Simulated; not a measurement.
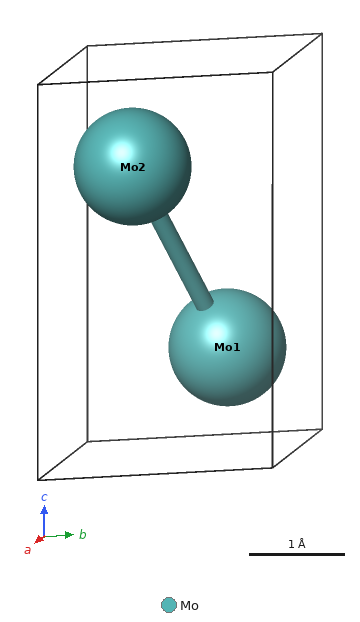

The starting structure (ball-and-stick view of the cell of the calculation, seen slightly off an axis; atoms are numbered from 1 in the order of the input). Near neighbours in the crystal (not all of them lie inside the picture): Mo has 12 Mo at 2.59 to 2.60 Å.

Geometry relaxation, with input and output: Mo (part 1 of 2)

Mo (P6₃/mmc, 2 atoms in the cell), computed with DFT, PBE, PAW with the program's default frozen-core files, scalar-relativistic, no spin polarisation.

The structure was built on a prototype by a generator; it need not be a known phase. Its volume is 0.79 times that of the source entry. It belongs to a series of runs on one base structure; here: hcp relaxed under pressure, PAW files. Figures and captions count atoms from 1; the log counts them from 0 in places.

What the program printed
```
Engine: dft, x86_64-unknown-linux-gnu
Pseudopotentials: kind: paw
Pseudopotential: Mo, paw, valence charge 14, recommended cutoff 420 eV (normal), Mo.paw
Functional definition: PBE
  parameter kappa = 0.804
  parameter beta = 0.06672455060314922
  exchange = pbe_x(kappa = kappa, mu = beta*pi^2/3)
  correlation = pbe_c(beta = beta)
Crystal: 2 atoms, lattice volume = 24.791 Å³
Basis set: ecut = 420 eV, 513 PW (Γ), exchange–correlation on 36×36×60 points (8 copies of the dense FFT grid, shifted against one another)
Bands: 18, of which v1, the nominal top of the filled ones, is band 14 counted from 1 (13 counted from 0)
Symmetry: 24 space group operations
Space group: P63/mmc (ITA 194), of the structure as read, at distance tolerance 2.9e-5 Å
k-points: 165 of 2601
Non-local potential: Mo, projectors of the file, l = 0: 3, l = 1: 2, l = 2: 2, l = 3: 1
PAW form: soft (Blöchl's): semilocal exchange-correlation on the pseudo side does not see the compensation charge
PAW one-centre angular grid: Mo, 590 points (default); XC on 64 Gauss nodes
Initial density: superposition of atomic densities (neutral atoms: chi_scale 0, normalization atom), corrected by the library's trained network
Initial wavefunctions: pseudopotential atomic-orbital guess
Functional: x = pbe(κ = 0.804, μ = 0.2195149727645171), c = pbe(β = 0.06672455060314922)
SCF iter   1: F=—  HF=-9909.303245 eV  |F-HF|=—  |Δ(HF+E_count)|=         —  Δρ=1.10e-2  dr2=1.35e-2  ethr=1.77e-3  ⟨swp⟩=5.2  Hψ=13426  notcnv=0
preconditioner: auto → none  [metal: Δε(μ)=0.034 eV  Ē_g=21.574 eV  σ=0.080 eV  W_gap=0.11  n_scr=2 (ndim 8)  ℏωp=36.5 eV  f_vac=0.000  D(μ)=2.04/eV (n_scr^D=22)  sad-step TF]
SCF iter   2: F=—  HF=-9909.302979 eV  |F-HF|=—  |Δ(HF+E_count)|=   2.66e-4  Δρ=6.68e-3  dr2=5.42e-3  ethr=4.81e-5  ⟨swp⟩=1.0  Hψ=4299  notcnv=0
SCF iter   3: F=—  HF=-9909.302538 eV  |F-HF|=—  |Δ(HF+E_count)|=   4.41e-4  Δρ=5.89e-4  dr2=4.98e-5  ethr=1.93e-5  ⟨swp⟩=2.2  Hψ=4307  notcnv=0
SCF iter   4: F=—  HF=-9909.302542 eV  |F-HF|=—  |Δ(HF+E_count)|=   4.27e-6  Δρ=1.39e-4  dr2=4.00e-6  ethr=1.78e-7  ⟨swp⟩=2.0  Hψ=5272  notcnv=0
SCF iter   5: F=—  HF=-9909.302542 eV  |F-HF|=—  |Δ(HF+E_count)|=   5.27e-8  Δρ=4.53e-5  dr2=4.31e-7  ethr=1.43e-8  ⟨swp⟩=2.1  Hψ=4043  notcnv=0
SCF iter   6: F=-9909.302542 eV  HF=-9909.302542 eV  |F-HF|=1.29e-8  |Δ(HF+E_count)|=   6.55e-8  Δρ=1.06e-5  dr2=1.90e-8  ethr=3.57e-10  ⟨swp⟩=8.8  Hψ=19258  notcnv=0
SCF 1 converged in 6 iterations: F = -9909.302542 eV  dr2 = 1.90e-8
  greatest PAW one-centre occupation: 0.999 electrons in one spin orbital (limit 2), on the Mo atom at site 1 (counted from 0), in its partial waves of l = 0
relax step   1: F+E_penalty+E_count = -9909.30254234 eV  Δ(F+E_penalty+E_count) = +0.000e0 eV  max|allowed force component| = 9.252e-17 eV/Å  Δτ_max = 0.0000 Å  P = +100.275 GPa  Ω = 24.791 Å³  (6 SCF iters, dr2 threshold 1.00e-7 eV, accepted)
Crystal: 2 atoms, lattice volume = 24.825 Å³
Initial density: handed on by an earlier stage of this run
Initial wavefunctions: those handed on with the density
iter 1 solved again at ethr=1.50e-6 eV; its pass at ethr=3.10e-3 eV (dr2=4.21e-4 eV) is discarded
SCF iter   1: F=—  HF=-9909.327577 eV  |F-HF|=—  |Δ(HF+E_count)|=         —  Δρ=1.90e-3  dr2=4.54e-4  ethr=1.50e-6  ⟨swp⟩=1.6  Hψ=17001  notcnv=0
preconditioner: auto → none  [metal: Δε(μ)=0.020 eV  Ē_g=21.577 eV  σ=0.080 eV  W_gap=0.06  n_scr=8 (ndim 8)  ℏωp=36.5 eV  f_vac=0.000  D(μ)=1.93/eV (n_scr^D=22)]
SCF iter   2: F=—  HF=-9909.327450 eV  |F-HF|=—  |Δ(HF+E_count)|=   1.27e-4  Δρ=7.56e-4  dr2=4.75e-5  ethr=1.50e-6  ⟨swp⟩=2.2  Hψ=4231  notcnv=0
SCF iter   3: F=—  HF=-9909.327442 eV  |F-HF|=—  |Δ(HF+E_count)|=   7.36e-6  Δρ=1.49e-4  dr2=1.39e-6  ethr=1.70e-7  ⟨swp⟩=1.2  Hψ=3087  notcnv=0
iter 4 did not close the SCF: its close was put off for the readings that it lacked (scf_convergence_deferred on its scf_iter line)
SCF iter   4: F=-9909.327442 eV  HF=-9909.327442 eV  |F-HF|=4.64e-10  |Δ(HF+E_count)|=   2.07e-8  Δρ=5.89e-6  dr2=2.52e-9  ethr=4.97e-9  ⟨swp⟩=1.4  Hψ=3128  notcnv=0
iter 5 did not close the SCF: its close was put off for the readings that it lacked (scf_convergence_deferred on its scf_iter line)
SCF iter   5: F=-9909.327442 eV  HF=-9909.327442 eV  |F-HF|=1.42e-10  |Δ(HF+E_count)|=  9.06e-10  Δρ=1.38e-6  dr2=2.69e-10  ethr=9.01e-12  ⟨swp⟩=2.0  Hψ=5390  notcnv=0
SCF iter   6: F=-9909.327442 eV  HF=-9909.327442 eV  |F-HF|=3.64e-12  |Δ(HF+E_count)|=  7.28e-11  Δρ=3.03e-7  dr2=6.80e-12  ethr=1.00e-12  ⟨swp⟩=3.8  Hψ=14415  notcnv=0
the search or the solves at the SCF's close seem to have found levels that the self-consistency loop had missed (the run counts 1). By its estimate they hold under 1e-12 electrons; where the run keeps them, the occupations were computed again with them
SCF 2 converged in 6 iterations: F = -9909.327442 eV  dr2 = 6.80e-12
relax step   2: F+E_penalty+E_count = -9909.32744216 eV  Δ(F+E_penalty+E_count) = -2.490e-2 eV  max|allowed force component| = 1.064e-16 eV/Å  Δτ_max = 0.0000 Å  P = +99.311 GPa  Ω = 24.825 Å³  energy of the carried Pulay correction = -1.420e-5 eV  (6 SCF iters, dr2 threshold 2.00e-7 eV, accepted)
Crystal: 2 atoms, lattice volume = 24.467 Å³
Basis set: ecut = 420 eV, 487 PW (Γ), exchange–correlation on 36×36×60 points (8 copies of the dense FFT grid, shifted against one another)
iter 1 solved again at ethr=2.55e-5 eV; its pass at ethr=3.10e-3 eV (dr2=7.15e-3 eV) is discarded
SCF iter   1: F=—  HF=-9909.099760 eV  |F-HF|=—  |Δ(HF+E_count)|=         —  Δρ=7.88e-3  dr2=7.65e-3  ethr=2.55e-5  ⟨swp⟩=1.8  Hψ=18145  notcnv=0
preconditioner: auto → none  [metal: Δε(μ)=0.011 eV  Ē_g=21.671 eV  σ=0.080 eV  W_gap=0.04  n_scr=8 (ndim 8)  ℏωp=36.8 eV  f_vac=0.000  D(μ)=1.82/eV (n_scr^D=22)]
SCF iter   2: F=—  HF=-9909.097764 eV  |F-HF|=—  |Δ(HF+E_count)|=   2.00e-3  Δρ=3.11e-3  dr2=7.99e-4  ethr=2.55e-5  ⟨swp⟩=2.0  Hψ=3863  notcnv=0
SCF iter   3: F=—  HF=-9909.097671 eV  |F-HF|=—  |Δ(HF+E_count)|=   9.38e-5  Δρ=5.92e-4  dr2=2.28e-5  ethr=2.85e-6  ⟨swp⟩=1.1  Hψ=3054  notcnv=0
SCF iter   4: F=—  HF=-9909.097679 eV  |F-HF|=—  |Δ(HF+E_count)|=   8.14e-6  Δρ=4.67e-5  dr2=2.49e-7  ethr=8.14e-8  ⟨swp⟩=2.1  Hψ=4724  notcnv=0
iter 5 did not close the SCF: its close was put off for the readings that it lacked (scf_convergence_deferred on its scf_iter line)
SCF iter   5: F=-9909.097679 eV  HF=-9909.097679 eV  |F-HF|=2.05e-9  |Δ(HF+E_count)|=   5.39e-8  Δρ=1.09e-5  dr2=7.05e-9  ethr=8.88e-10  ⟨swp⟩=2.0  Hψ=5309  notcnv=0
SCF iter   6: F=-9909.097679 eV  HF=-9909.097679 eV  |F-HF|=7.28e-12  |Δ(HF+E_count)|=   2.45e-9  Δρ=1.18e-6  dr2=7.70e-11  ethr=2.52e-11  ⟨swp⟩=4.5  Hψ=14942  notcnv=0
SCF 3 converged in 6 iterations: F = -9909.097679 eV  dr2 = 7.70e-11
relax step   3: F+E_penalty+E_count = -9909.09767871 eV  Δ(F+E_penalty+E_count) = +2.298e-1 eV  max|allowed force component| = 2.868e-16 eV/Å  Δτ_max = 0.0000 Å  P = +107.920 GPa  Ω = 24.467 Å³  energy of the carried Pulay correction = +1.727e-4 eV  (6 SCF iters, dr2 threshold 2.00e-7 eV, rejected (line search))
Crystal: 2 atoms, lattice volume = 24.819 Å³
iter 1 solved again at ethr=6.14e-6 eV; its pass at ethr=3.10e-3 eV (dr2=1.72e-3 eV) is discarded
SCF iter   1: F=—  HF=-9909.327384 eV  |F-HF|=—  |Δ(HF+E_count)|=         —  Δρ=3.46e-3  dr2=1.56e-3  ethr=6.14e-6  ⟨swp⟩=2.2  Hψ=18322  notcnv=0
preconditioner: auto → none  [metal: Δε(μ)=0.007 eV  Ē_g=21.603 eV  σ=0.080 eV  W_gap=0.02  n_scr=8 (ndim 8)  ℏωp=36.5 eV  f_vac=0.000  D(μ)=1.97/eV (n_scr^D=22)]
SCF iter   2: F=—  HF=-9909.327022 eV  |F-HF|=—  |Δ(HF+E_count)|=   3.62e-4  Δρ=1.35e-3  dr2=1.54e-4  ethr=5.58e-6  ⟨swp⟩=2.4  Hψ=4697  notcnv=0
SCF iter   3: F=—  HF=-9909.327024 eV  |F-HF|=—  |Δ(HF+E_count)|=   1.60e-6  Δρ=2.72e-4  dr2=4.89e-6  ethr=5.50e-7  ⟨swp⟩=1.2  Hψ=3074  notcnv=0
SCF iter   4: F=—  HF=-9909.327031 eV  |F-HF|=—  |Δ(HF+E_count)|=   6.84e-6  Δρ=1.76e-5  dr2=2.53e-8  ethr=1.75e-8  ⟨swp⟩=1.7  Hψ=4471  notcnv=0
SCF iter   5: F=—  HF=-9909.327032 eV  |F-HF|=—  |Δ(HF+E_count)|=   1.08e-6  Δρ=4.41e-6  dr2=1.52e-9  ethr=9.05e-11  ⟨swp⟩=2.0  Hψ=5307  notcnv=0
SCF iter   6: F=-9909.327032 eV  HF=-9909.327032 eV  |F-HF|=5.46e-12  |Δ(HF+E_count)|=  3.60e-10  Δρ=6.25e-7  dr2=1.91e-11  ethr=1.00e-12  ⟨swp⟩=4.1  Hψ=15324  notcnv=0
SCF 4 converged in 6 iterations: F = -9909.327032 eV  dr2 = 1.91e-11
relax step   4: F+E_penalty+E_count = -9909.32703176 eV  Δ(F+E_penalty+E_count) = +4.104e-4 eV  max|allowed force component| = 1.712e-16 eV/Å  Δτ_max = 0.0000 Å  P = +99.342 GPa  Ω = 24.819 Å³  energy of the carried Pulay correction = -5.391e-6 eV  (6 SCF iters, accepted)
Crystal: 2 atoms, lattice volume = 24.777 Å³
iter 1 solved again at ethr=6.52e-8 eV; its pass at ethr=3.10e-3 eV (dr2=1.82e-5 eV) is discarded
SCF iter   1: F=—  HF=-9909.301452 eV  |F-HF|=—  |Δ(HF+E_count)|=         —  Δρ=5.01e-4  dr2=3.15e-5  ethr=6.52e-8  ⟨swp⟩=3.4  Hψ=18355  notcnv=0
preconditioner: auto → none  [metal: Δε(μ)=0.005 eV  Ē_g=21.619 eV  σ=0.080 eV  W_gap=0.01  n_scr=8 (ndim 8)  ℏωp=36.5 eV  f_vac=0.000  D(μ)=1.96/eV (n_scr^D=22)]
SCF iter   2: F=—  HF=-9909.301449 eV  |F-HF|=—  |Δ(HF+E_count)|=   2.86e-6  Δρ=1.94e-4  dr2=3.17e-6  ethr=6.52e-8  ⟨swp⟩=2.5  Hψ=4980  notcnv=0
iter 3 did not close the SCF: its close was put off for the readings that it lacked (scf_convergence_deferred on its scf_iter line)
SCF iter   3: F=-9909.301448 eV  HF=-9909.301448 eV  |F-HF|=1.44e-8  |Δ(HF+E_count)|=   2.54e-7  Δρ=3.87e-5  dr2=9.60e-8  ethr=1.13e-8  ⟨swp⟩=1.2  Hψ=3135  notcnv=0
iter 4 did not close the SCF: its close was put off for the readings that it lacked (scf_convergence_deferred on its scf_iter line)
SCF iter   4: F=-9909.301448 eV  HF=-9909.301448 eV  |F-HF|=4.55e-11  |Δ(HF+E_count)|=   1.45e-8  Δρ=1.52e-6  dr2=1.65e-10  ethr=3.43e-10  ⟨swp⟩=1.2  Hψ=3070  notcnv=0
iter 5 did not close the SCF: its close was put off for the readings that it lacked (scf_convergence_deferred on its scf_iter line)
SCF iter   5: F=-9909.301448 eV  HF=-9909.301448 eV  |F-HF|=1.46e-11  |Δ(HF+E_count)|=  3.09e-11  Δρ=3.61e-7  dr2=2.02e-11  ethr=1.00e-12  ⟨swp⟩=2.0  Hψ=5285  notcnv=0
SCF iter   6: F=-9909.301448 eV  HF=-9909.301448 eV  |F-HF|=0.00e0  |Δ(HF+E_count)|=  9.09e-12  Δρ=8.32e-8  dr2=4.58e-13  ethr=1.00e-12  ⟨swp⟩=4.0  Hψ=12373  notcnv=0
SCF 5 converged in 6 iterations: F = -9909.301448 eV  dr2 = 4.58e-13
relax step   5: F+E_penalty+E_count = -9909.30144844 eV  Δ(F+E_penalty+E_count) = +2.558e-2 eV  max|allowed force component| = 2.313e-16 eV/Å  Δτ_max = 0.0000 Å  P = +100.324 GPa  Ω = 24.777 Å³  energy of the carried Pulay correction = +1.413e-5 eV  (6 SCF iters, dr2 threshold 2.00e-7 eV, accepted)
Crystal: 2 atoms, lattice volume = 24.792 Å³
iter 1 solved again at ethr=4.27e-9 eV; its pass at ethr=3.10e-3 eV (dr2=1.19e-6 eV) is discarded
SCF iter   1: F=—  HF=-9909.310228 eV  |F-HF|=—  |Δ(HF+E_count)|=         —  Δρ=1.09e-4  dr2=1.55e-6  ethr=4.27e-9  ⟨swp⟩=3.3  Hψ=18032  notcnv=0
preconditioner: auto → none  [metal: Δε(μ)=0.003 eV  Ē_g=21.612 eV  σ=0.080 eV  W_gap=0.01  n_scr=8 (ndim 8)  ℏωp=36.5 eV  f_vac=0.000  D(μ)=1.96/eV (n_scr^D=22)]
iter 2 did not close the SCF: its close was put off for the readings that it lacked (scf_convergence_deferred on its scf_iter line)
SCF iter   2: F=-9909.310233 eV  HF=-9909.310233 eV  |F-HF|=1.38e-9  |Δ(HF+E_count)|=   4.96e-6  Δρ=4.20e-5  dr2=1.46e-7  ethr=4.27e-9  ⟨swp⟩=2.5  Hψ=4793  notcnv=0
iter 3 did not close the SCF: its close was put off for the readings that it lacked (scf_convergence_deferred on its scf_iter line)
SCF iter   3: F=-9909.310233 eV  HF=-9909.310233 eV  |F-HF|=1.95e-9  |Δ(HF+E_count)|=   9.80e-9  Δρ=8.74e-6  dr2=4.91e-9  ethr=5.21e-10  ⟨swp⟩=1.2  Hψ=3183  notcnv=0
iter 4 did not close the SCF: its close was put off for the readings that it lacked (scf_convergence_deferred on its scf_iter line)
SCF iter   4: F=-9909.310233 eV  HF=-9909.310233 eV  |F-HF|=3.64e-12  |Δ(HF+E_count)|=   2.07e-9  Δρ=5.58e-7  dr2=2.51e-11  ethr=1.75e-11  ⟨swp⟩=2.0  Hψ=4942  notcnv=0
iter 5 did not close the SCF: its close was put off for the readings that it lacked (scf_convergence_deferred on its scf_iter line)
SCF iter   5: F=-9909.310233 eV  HF=-9909.310233 eV  |F-HF|=1.82e-12  |Δ(HF+E_count)|=  1.82e-12  Δρ=1.43e-7  dr2=1.80e-12  ethr=1.00e-12  ⟨swp⟩=1.2  Hψ=3212  notcnv=0
SCF iter   6: F=-9909.310233 eV  HF=-9909.310233 eV  |F-HF|=1.82e-12  |Δ(HF+E_count)|=  3.64e-12  Δρ=2.49e-8  dr2=4.52e-14  ethr=1.00e-12  ⟨swp⟩=3.9  Hψ=11711  notcnv=0
SCF 6 converged in 6 iterations: F = -9909.310233 eV  dr2 = 4.52e-14
relax step   6: F+E_penalty+E_count = -9909.31023268 eV  Δ(F+E_penalty+E_count) = -8.784e-3 eV  max|allowed force component| = 6.476e-17 eV/Å  Δτ_max = 0.0000 Å  P = +99.992 GPa  Ω = 24.792 Å³  energy of the carried Pulay correction = +7.107e-6 eV  (6 SCF iters, dr2 threshold 2.00e-7 eV, accepted)
Initial wavefunctions: pseudopotential atomic-orbital guess (no wavefunctions were taken with the density)
iter 1 solved again at ethr=4.96e-8 eV; its pass at ethr=3.10e-3 eV (dr2=1.39e-5 eV) is discarded
SCF iter   1: F=—  HF=-9909.310208 eV  |F-HF|=—  |Δ(HF+E_count)|=         —  Δρ=1.41e-4  dr2=2.64e-7  ethr=4.96e-8  ⟨swp⟩=3.6  Hψ=21739  notcnv=0
preconditioner: auto → none  [metal: Δε(μ)=0.004 eV  Ē_g=21.612 eV  σ=0.080 eV  W_gap=0.01  n_scr=8 (ndim 8)  ℏωp=36.5 eV  f_vac=0.000  D(μ)=1.96/eV (n_scr^D=22)]
SCF iter   2: F=—  HF=-9909.310216 eV  |F-HF|=—  |Δ(HF+E_count)|=   8.38e-6  Δρ=6.90e-5  dr2=5.36e-8  ethr=9.44e-10  ⟨swp⟩=1.9  Hψ=3941  notcnv=0
SCF iter   3: F=—  HF=-9909.310217 eV  |F-HF|=—  |Δ(HF+E_count)|=   1.15e-6  Δρ=6.44e-6  dr2=5.65e-10  ethr=1.91e-10  ⟨swp⟩=2.0  Hψ=4846  notcnv=0
iter 4 did not close the SCF: its close was put off for the readings that it lacked (scf_convergence_deferred on its scf_iter line)
SCF iter   4: F=-9909.310217 eV  HF=-9909.310217 eV  |F-HF|=2.91e-11  |Δ(HF+E_count)|=   9.97e-9  Δρ=4.84e-7  dr2=1.22e-11  ethr=2.02e-12  ⟨swp⟩=2.8  Hψ=5186  notcnv=0
iter 5 did not close the SCF: its close was put off for the readings that it lacked (scf_convergence_deferred on its scf_iter line)
SCF iter   5: F=-9909.310217 eV  HF=-9909.310217 eV  |F-HF|=1.82e-12  |Δ(HF+E_count)|=  2.91e-11  Δρ=8.18e-8  dr2=9.34e-13  ethr=1.00e-12  ⟨swp⟩=1.0  Hψ=2970  notcnv=0
iter 6 did not close the SCF: its close was put off for the readings that it lacked (scf_convergence_deferred on its scf_iter line)
SCF iter   6: F=-9909.310217 eV  HF=-9909.310217 eV  |F-HF|=5.46e-12  |Δ(HF+E_count)|=    0.00e0  Δρ=2.07e-8  dr2=2.74e-14  ethr=1.00e-12  ⟨swp⟩=1.0  Hψ=2970  notcnv=0
iter 7 did not close the SCF: its close was put off for the readings that it lacked (scf_convergence_deferred on its scf_iter line)
SCF iter   7: F=-9909.310217 eV  HF=-9909.310217 eV  |F-HF|=1.82e-12  |Δ(HF+E_count)|=  1.82e-12  Δρ=4.77e-9  dr2=4.51e-15  ethr=1.00e-12  ⟨swp⟩=1.0  Hψ=2970  notcnv=0
SCF iter   8: F=-9909.310217 eV  HF=-9909.310217 eV  |F-HF|=0.00e0  |Δ(HF+E_count)|=  1.82e-12  Δρ=9.21e-10  dr2=1.28e-16  ethr=1.00e-12  ⟨swp⟩=2.2  Hψ=8790  notcnv=0
SCF 7 converged in 8 iterations: F = -9909.310217 eV  dr2 = 1.28e-16
relax step   7: F+E_penalty+E_count = -9909.31021742 eV  Δ(F+E_penalty+E_count) = +1.526e-5 eV  max|allowed force component| = 8.789e-17 eV/Å  Δτ_max = 0.0000 Å  P = +99.992 GPa  Ω = 24.792 Å³  stress off target by 1.60e-2 GPa  SCF on the basis re-selected at this cell (its energy is not comparable with the rows above)  (8 SCF iters)
```

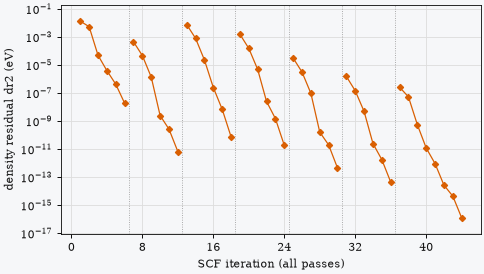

Convergence of the self-consistent field: density residual dr2 against the SCF iteration. The dotted lines part the SCF passes of the relaxation: geometry steps, rejected trials and re-solves on a re-selected basis. The 7 passes take 6 to 8 iterations each, 44 in all.

Run time: the run behind this (2 atoms in its input) took 15 s of wall time on one thread of Intel Xeon 6975P-C (Granite Rapids), with a peak memory of 0.41 GiB. Launch command: `dft run input.yaml --threads 1 --pin off --max-ram 3584MiB --backend cpu --events-out ev --progress --plain --runs-dir out`. The host was shared, so the time is rough. The program was a development build.
